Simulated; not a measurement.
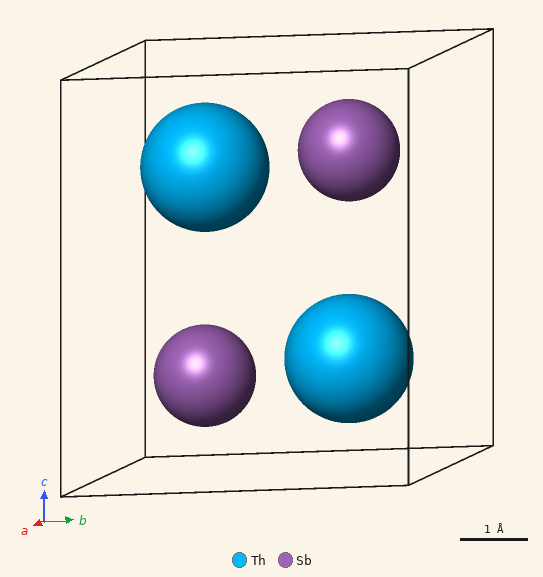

A spheres-only rendering, viewed slightly off an axis. The edges of the conventional unit cell are marked.

ThSb, space group P6_3/mmc (No. 194), a = 5.429 Å, b = 5.429 Å, c = 6.278 Å, α = 90.00°, β = 90.00°, γ = 120.00°. Source of the structure: a structure type filled with these elements by a generator (whether the compound takes this form wasn't checked). Earlier steps of the study may have refined or changed the cell and positions. It went into a calculation with the program.

This one geometry was computed with an electronic-structure code (DFT, plane waves, PAW) at five levels of theory: r2SCAN, PBEsol, PBE, PBE with spin-orbit coupling and LDA.

Which level gives the highest pressure at this volume, and what does that say about its equilibrium volume?

Answer. Highest: r2SCAN (-0.1 GPa), PBE (0.0 GPa) and PBE with spin-orbit coupling (-0.1 GPa), which points to the largest equilibrium volume. Lowest, with the smallest volume: LDA (-3.2 GPa). Levels within 0.5 GPa of each other can't be told apart.

How does the band gap change with the level of theory?

Answer. All levels give a metal.

Collect the results in a table.

Answer.
| level | cutoff (eV) | k-mesh of the run's cell | gap (eV) | pressure (GPa) |
| --- | --- | --- | --- | --- |
| r2SCAN | 500 | 8×8×6 | metal | -0.1 |
| PBEsol | 420 | 8×8×6 | metal | -2.1 |
| PBE | 420 | 8×8×6 | metal | 0.0 |
| PBE with spin-orbit coupling | 420 | 8×8×6 | metal | -0.1 |
| LDA | 420 | 8×8×6 | metal | -3.2 |

Gaps are taken on the k-mesh or band path of each run.

Wall time of the runs with 4 atoms in the input: LDA single point, 6.5 s; PBEsol single point, 6.5 s; r2SCAN single point, 16 s; PBE single point, 38 s; PBE single point with spin-orbit coupling, 63 s. They ran on 2 threads of Arm Neoverse V2. Launch command: `dft run input.yaml --threads 2 --pin off --max-ram 3072MiB --backend cpu --events-out ev --progress --plain --runs-dir out`. This isn't a like-for-like benchmark. The hosts were shared with other jobs. The program was a development build.
